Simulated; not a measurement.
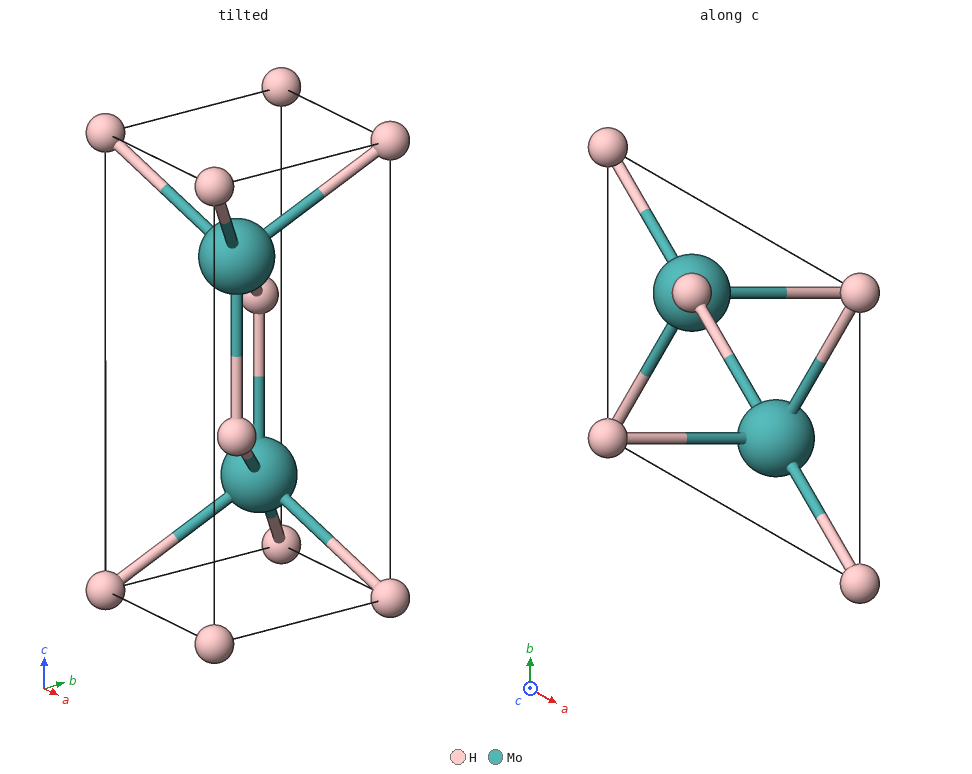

The crystal in a ball-and-stick representation, seen slightly off an axis and along the c axis. The conventional unit cell is drawn as a box. Cell: a = 3.03 Å, b = 3.03 Å, c = 4.92 Å, α = 90.00°, β = 90.00°, γ = 120.00°.

The model was built from a structure type filled with these elements by a generator (whether the compound takes this form wasn't checked). Earlier steps of the study may have refined or changed the cell and positions. It went into a calculation with the program.

**What can be read from this drawing?**

Composition: Mo2H3. The atoms follow space group P-3m1 (No. 164); the Bravais lattice is primitive hexagonal. Atoms per cell: 5 (2 Mo, 3 H). Numbers of contacts at bonding distance: Mo 10 and H 4 to 6 (mean 4.7). Some metal-metal contacts may not be counted.

The numbers come from an electronic-structure code, DFT PBE, scalar-relativistic, plane waves, PAW, using a 420 eV plane-wave basis, 12×12×8 k-points, Gaussian smearing of 0.1 eV, no spin polarisation.

**Predict the gap.**

No gap: in this calculation bands cross the Fermi level.

**How are the electrons shared out in a Bader analysis?**

Mo +0.68 e; H -0.47 to -0.43 e.

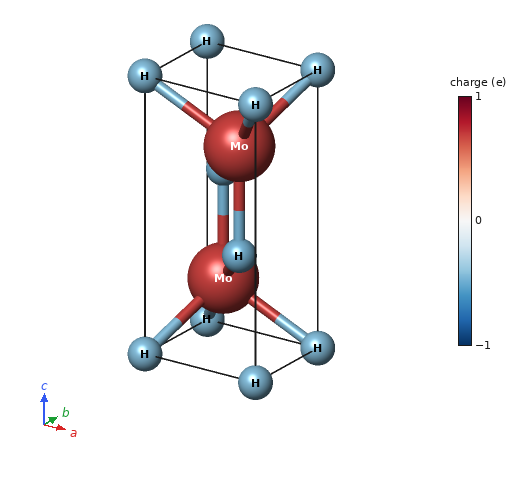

The atoms coloured by those charges. The run's cell of 5 atoms is drawn.

**Does the calculation find this structure at rest?**

Yes. All forces vanish to within 0.01 eV/Å. The pressure is 0.0 GPa, close to zero.

Timing: the PBE single point behind this (5 atoms in its input) needed 77 s of wall time on one thread of Intel Xeon Platinum 8259CL (Skylake/Cascade Lake), with a peak memory of 0.47 GiB. The command was `dft run input.yaml --threads 1 --pin off --max-ram 2560MiB --backend cpu --events-out ev --progress --plain --runs-dir out`. The host was shared, and the program was a development build.
